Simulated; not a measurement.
System: AgI, space group P6_3mc, 4 atoms in the cell.

```yaml
crystal:
  lattice:
    - [4.68574, 0.00000, 0.00000]
    - [-2.34287, 4.05797, 0.00000]
    - [0.00000, 0.00000, 7.66648]
  atoms:
    - { symbol: Ag, position: [0.33333, 0.66667, 0.00060] }
    - { symbol: Ag, position: [0.66667, 0.33333, 0.50060] }
    - { symbol: I, position: [0.33333, 0.66667, 0.37540] }
    - { symbol: I, position: [0.66667, 0.33333, 0.87540] }
```

Computed with an electronic-structure code: DFT, PBE, PAW with the program's default frozen-core files, scalar-relativistic, no spin polarisation, 10×10×6 k mesh, Fermi-Dirac smearing of 0.05 eV.

What does the calculation give for the electronic structure? The path is Γ–M–K–Γ–A–L–H–A–L.

The bands leave a gap. The gap along this path is 1.37 eV and direct: both edges lie at Γ. Two bands meet at the valence-band top at Γ: it is doubly degenerate (spin aside). The next level lies only 0.06 eV lower. The top valence band spans 1.2 eV and the lowest conduction band 3.0 eV. The direct gaps are 4.92 eV at H, 1.37 eV at Γ and 4.41 eV at L.

Spin-orbit coupling is left out, which matters for I.

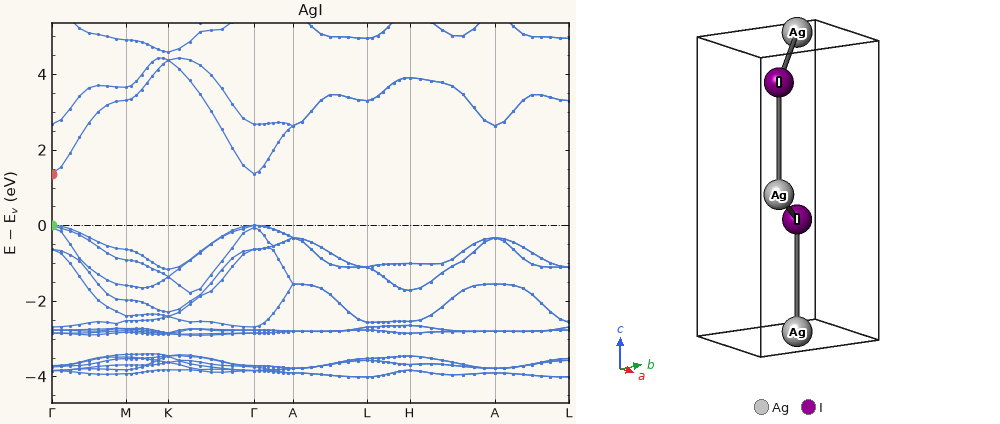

Band structure, beside the structure. Energies are counted from the top of the valence band. The path runs straight from each named point to the next.

Time and hardware: the run behind this (4 atoms in its input) needed 83 s of wall time on one thread (processor not recorded). The program was a development build.
